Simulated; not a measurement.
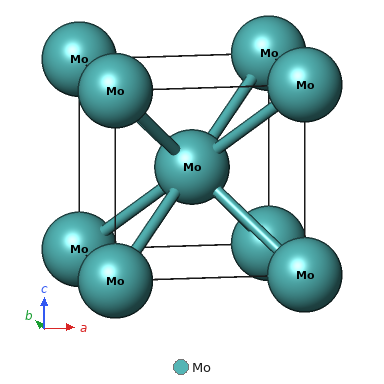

System: Mo, space group Im-3m (No. 229). The picture shows the conventional cell.

Starting cell:
```
CELL_PARAMETERS angstrom
-1.58043 1.58043 1.58043
1.58043 -1.58043 1.58043
1.58043 1.58043 -1.58043
ATOMIC_POSITIONS crystal
Mo 0.00000 0.00000 0.00000
```

How it was computed, with an electronic-structure code: third-order Birch-Murnaghan fit to density functional energies at scaled volumes of the given relaxed cell, shape and atoms relaxed at each volume (as far as symmetry leaves them free); energies count from the fitted minimum; plane waves with PAW datasets, Γ-centred k mesh. Level: PBE, no spin polarisation.

```tsv
setting	value
wave cutoff	420 eV
k mesh	24×24×24
occupations	Gaussian
smearing width	0.1 eV
```

What does the calculation give for the energy above the minimum and pressure against volume? The volume takes the values 13.895, 14.369, 14.843, 15.316, 15.790, 16.264, 16.737, 17.369 Å³/atom.

A third-order Birch–Murnaghan fit gives V0 = 15.79 Å³/atom, B0 = 259 GPa and B′ = 4.3. The energy above the minimum is 229.3 meV/atom at volume 13.895 Å³/atom and 107.9 meV/atom at 17.369 Å³/atom; the lowest computed point is at volume 15.790 Å³/atom (0.0 meV/atom), in a single well. The pressure falls from 43.41 GPa at volume 13.895 Å³/atom to −20.14 GPa at 17.369 Å³/atom, and changes sign near 15.79 Å³/atom. The solid is metallic at every point.

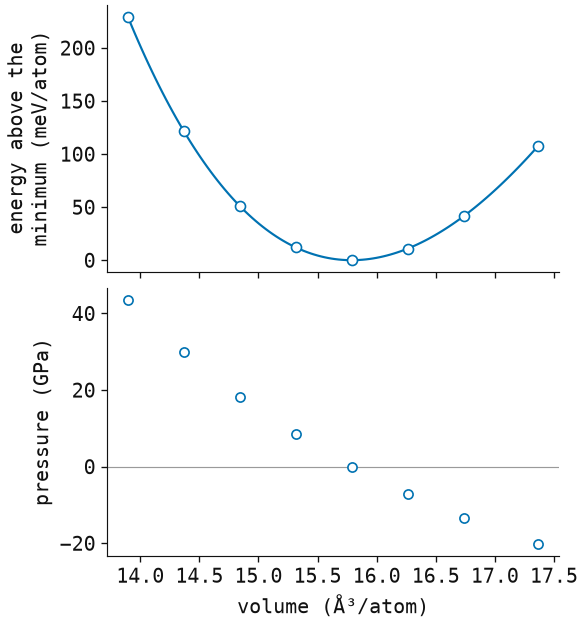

Wall times, where recorded: PBE single point (7 runs), 7.8 to 9.8 s each; PBE cell relaxation, 43 s. They ran on one thread of Intel Xeon at 2.5 GHz (Skylake/Cascade Lake). Launch command: `dft run input.yaml --threads 1 --pin off --max-ram 2560MiB --backend cpu --events-out ev --progress --plain --runs-dir out`. The times give a sense of scale, and aren't a controlled comparison. The hosts were shared, and the program was a development build.
